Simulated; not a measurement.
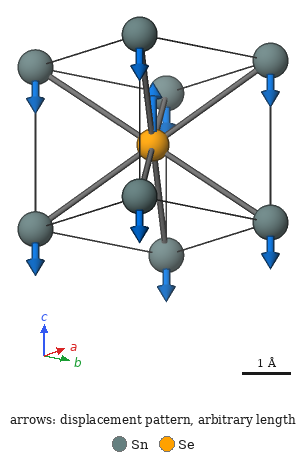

The lowest optical mode of a crystal of SnSe (a generated structure) at a fixed volume, space group Pm-3m (No. 221), at the zone centre. Displacements are drawn as blue arrows; their common scale and sign are arbitrary. Style: ball-and-stick. Shown: the cell of the calculation, from a free direction.

Method: DFT LDA, scalar-relativistic, plane waves, PAW. (plane-wave cutoff 420 eV; k-point mesh 12 × 12 × 12; occupations fermi dirac; smearing width 0.15 eV; no spin polarisation)

The frequencies depend somewhat on the k-mesh and the smearing.

> Is the structure stable against all modes at this point?

No. This is the T₁u mode (triply degenerate; one member of the set is drawn) at 48i cm⁻¹, the only optical level, infrared-active by symmetry. The Se sublattice moves against the Sn sublattice, along c; the kinetic energy is shared as Se 60 %, Sn 40 %. The crystal is a metal, so free carriers screen the infrared response. The frequency is imaginary, so the structure is unstable against this distortion. Freezing in the drawn pattern lowers the space group from Pm-3m to P4mm (No. 99).

The LDA phonon run behind this needed 76 s on one thread (processor not recorded). The command was `dft run input.yaml --threads 1 --pin off --max-ram 1228MiB --backend cpu --events-out ev --progress --plain --runs-dir out`. The program was a development build.
